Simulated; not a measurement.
System: PaO$_{2}$, space group Fm-3m (No. 225), 3 atoms in the cell, fluorite type.

```
Pa O
1.0
     0.00000    2.75250    2.75250
     2.75250    0.00000    2.75250
     2.75250    2.75250    0.00000
Pa O
1 2
Direct
  0.00000 0.00000 0.00000
  0.25000 0.25000 0.25000
  0.75000 0.75000 0.75000
```

DFT PBE+U, scalar-relativistic, plane waves, PAW, Ueff = 5 eV on Pa f, spin-polarised, 6×6×6 k mesh, Gaussian smearing of 0.05 eV.

How will the Pa f shell be filled?

Counting eigenvalues over 0.6 as filled, Pa has 1 filled f state (f¹), 1 up and 0 down; the eigenvalues sum to 1.6. The small eigenvalues come from mixing with neighbours' orbitals.

The run may have settled in a state above the lowest, so this need not be the ground state. Start of the run: random orbitals: harmonics, high filling. Such runs often end in metastable states, so this need not be the lowest one. The occupations of the open shells lower the symmetry of the state. The cell is at 10 GPa in this functional. Spin-orbit coupling is left out, which matters for Pa.

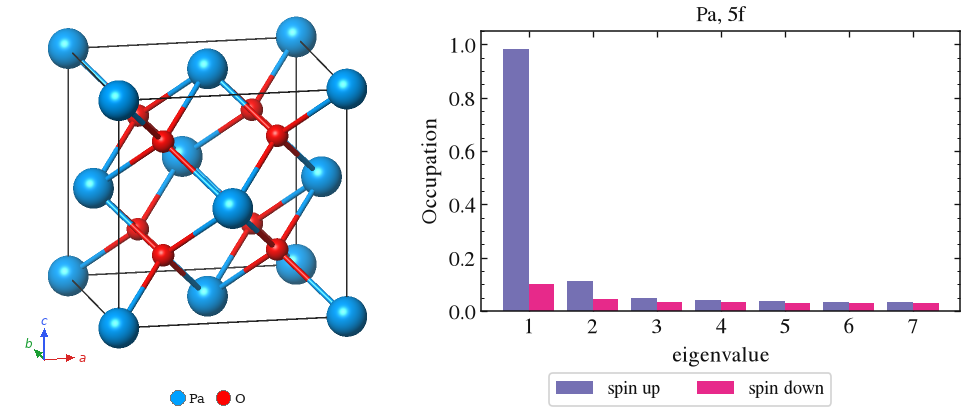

Eigenvalues of the local occupation matrix of the f shell (Löwdin-orthogonalised atomic projectors). The structure is drawn too.

Time and hardware: the run behind this (3 atoms in its input) needed 7.3 s of wall time on 2 threads of Intel Xeon Platinum 8488C (Sapphire Rapids). Launch command: `dft run input.yaml --threads 2 --pin off --max-ram 3072MiB --backend cpu --events-out ev --progress --plain --runs-dir out`. The host was shared, and the program was a development build.
